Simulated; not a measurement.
**PbF2: density, localisation and related maps**

```cif
data_structure
_symmetry_space_group_name_H-M 'P 1'
_symmetry_Int_Tables_number 1
_cell_length_a 5.5954
_cell_length_b 5.5954
_cell_length_c 3.8864
_cell_angle_alpha 90.000
_cell_angle_beta 90.000
_cell_angle_gamma 90.000
_cell_volume 121.68
loop_
_atom_site_label
_atom_site_type_symbol
_atom_site_fract_x
_atom_site_fract_y
_atom_site_fract_z
_atom_site_occupancy
Pb1 Pb 0.50000 0.50000 0.50000 1
Pb2 Pb 0.00000 0.00000 0.00000 1
F1 F 0.69229 0.69229 0.00000 1
F2 F 0.80771 0.19229 0.50000 1
F3 F 0.30771 0.30771 0.00000 1
F4 F 0.19229 0.80771 0.50000 1
```

Space group P4₂/mnm; a cell that goes back to a database of computed crystals (as listed there, or changed since), not necessarily the ambient phase; started from the MgH2-136 prototype, which need not be the ambient phase.

All numbers below come from an electronic-structure code, DFT, PBEsol, plane waves, PAW.

Core electrons are frozen (PAW), and the valence fields are smoothed inside the atomic spheres.

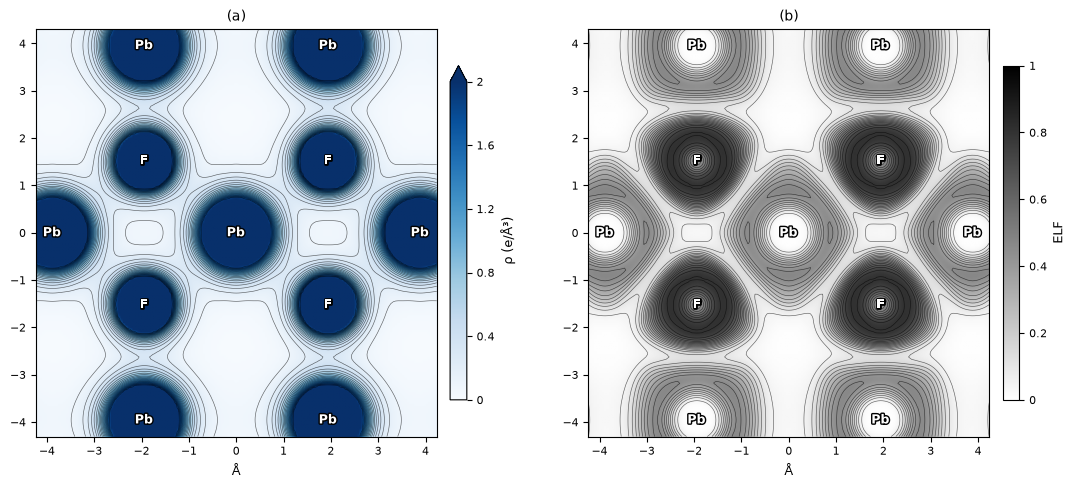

Figure 1. (a) valence pseudo-density; (b) ELF on the (11̄0) plane of the conventional cell.

### Interpret the plot.

- The section cuts through Pb and F sites.
- Pb–F (2.43 Å): ρ is about 0.34 e/Å³ halfway; the ELF is about 0.15 at the midpoint; no localised pair shows between them.
- Between the atoms the lowest density in this plane is 0.01 e/Å³.

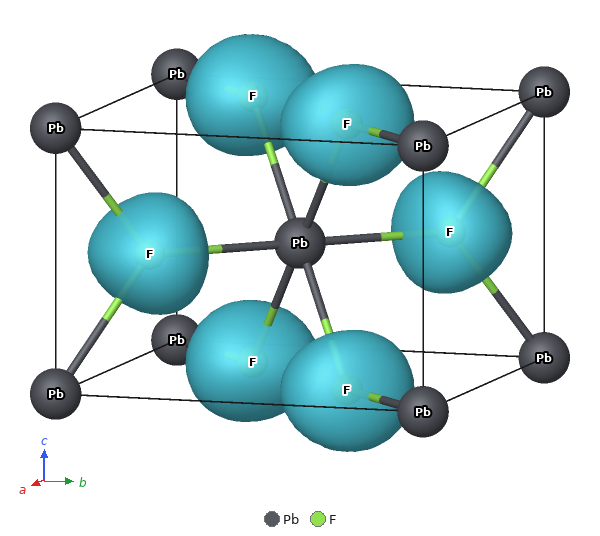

Figure 2. Isosurface of the electron localisation function at 0.6 (cyan), seen slightly off an axis. Only the valence region is drawn (cores and ρ < 0.01 e/Å³ removed). Sticks mark near contacts.

### Identify the bonds, lone pairs and shells in this picture.

At this value the surface marks out four regions wrapped around F (the valence shell of each), counted in one cell of 6 atoms. Regions shared between cells count once.

### Metal or insulator at this level of theory?

It is gapped, with a Kohn–Sham gap of 3.6 eV on the k-point mesh, an upper bound to the gap of this method.

Cost: the PBEsol relaxation behind this (6 atoms in its input) took 24 s (wall time) on 2 threads of Arm Neoverse V1, with a peak memory of 0.43 GiB. The command was `dft run input.yaml --threads 2 --pin off --max-ram 2211MiB --backend cpu --events-out ev --progress --plain --runs-dir out`. The host was shared, and the program was a development build.
